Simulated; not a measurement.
# BiTeI: one candidate structure

Where does BiTeI go from the start given, matlockite type (P4/nmm, No. 129)?

Computed with an electronic-structure code (DFT PBE, scalar-relativistic, plane waves, PAW, unless a step's input says otherwise).

## (1) The starting structure

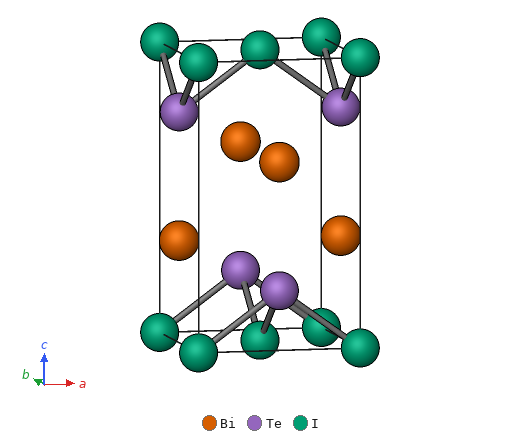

Start, viewed slightly off an axis; bismuth orange, tellurium purple, iodine teal. Atoms on the faces are drawn again on the opposite ones.

Structure file:

```xyz
6
Lattice="4.9582 0.0000 0.0000 0.0000 4.9582 0.0000 0.0000 0.0000 8.7258" Properties=species:S:1:pos:R:3 pbc="T T T"
Bi    2.4791    0.0000    5.6587
Bi    0.0000    2.4791    3.0671
Te    2.4791    0.0000    1.7931
Te    0.0000    2.4791    6.9326
I     0.0000    0.0000    0.0000
I     2.4791    2.4791    0.0000
```

## (2) A first look at the start

Input file input.yaml:

```yaml
crystal:
  lattice:
    - [4.9581730307, 0.0, 0.0]
    - [0.0, 4.9581730307, 0.0]
    - [0.0, 0.0, 8.7257663019]
  atoms:
    - { symbol: Bi, position: [0.5, 0.0, 0.6485] }
    - { symbol: Bi, position: [0.0, 0.5, 0.3515] }
    - { symbol: Te, position: [0.5, 0.0, 0.2055] }
    - { symbol: Te, position: [0.0, 0.5, 0.7945] }
    - { symbol: I, position: [0.0, 0.0, 0.0] }
    - { symbol: I, position: [0.5, 0.5, 0.0] }
basis:
  ecutwfc: 420
kpoints:
  mp_grid: { grid: [4, 4, 2] }
hamiltonian:
  xc: pbe
scf:
  occupations: { method: gaussian, width: 0.1 }
  lower_state_search: "off"
output:
  forces: true
  stress: true
  eigenvalues: true
```

Launch:

```sh
$ dft run input.yaml --threads 1 --pin off --max-ram 2560MiB --backend cpu --events-out ev --progress --plain --runs-dir out
```

The program printed (excerpt; [...] marks lines left out):

```text
Warning: RAYON_NUM_THREADS=1 ignored (pool sized by the plan → 1); use --threads N
[...]
Pseudopotentials: kind: paw
Pseudopotential: Bi, paw, valence charge 15, recommended cutoff 420 eV (normal), Bi.paw
Pseudopotential: Te, paw, valence charge 16, recommended cutoff 420 eV (normal), Te.paw
Pseudopotential: I, paw, valence charge 17, recommended cutoff 420 eV (normal), I.paw
Functional definition: PBE
[...]
Crystal: 6 atoms, lattice volume = 214.510 Å³
Basis set: ecut = 420 eV, 4217 PW (Γ), exchange–correlation on 72×72×120 points (8 copies of the dense FFT grid, shifted against one another)
Bands: 58, of which v1, the nominal top of the filled ones, is band 48 counted from 1 (47 counted from 0)
[...]
SCF converged after 8 iterations
Free energy (F): -53774.434857 eV
[...]
E sigma→0 (E₀):  -53774.418799 eV
Entropy (-TS):   -0.032116 eV (-5.353 meV/atom)
Fermi energy:    8.560407 eV
[...]
--- Forces (eV/Å), atoms counted from 1 ---
  atom   1  Bi     0.00000000     0.00000000    -0.04597184
  atom   2  Bi     0.00000000     0.00000000     0.04597184
  atom   3  Te     0.00000000     0.00000000     2.86902451
  atom   4  Te     0.00000000     0.00000000    -2.86902451
  atom   5  I     -0.00000000     0.00000000     0.00000000
  atom   6  I     -0.00000000     0.00000000    -0.00000000
[...]
--- Stress (GPa, compression-positive) ---
        1.174910       0.000000       0.000000
        0.000000       1.174910       0.000000
        0.000000       0.000000       1.515742
  P = ⅓ Tr σ = 1.2885 GPa (12.885 kbar)
--- Band table (eV; the first three rows and the last of 12) ---
[...]
```

Run time: 8.5 s. Hardware: 1 thread of Arm Neoverse V1, shared host; peak memory 0.5 GiB.

Read-out: pressure 1.3 GPa, largest force 2.87 eV/Å, gap on this mesh none (metal). Stress or forces are large, so a loose relaxation on a coarse mesh comes first.

[end of part 1 of 3]
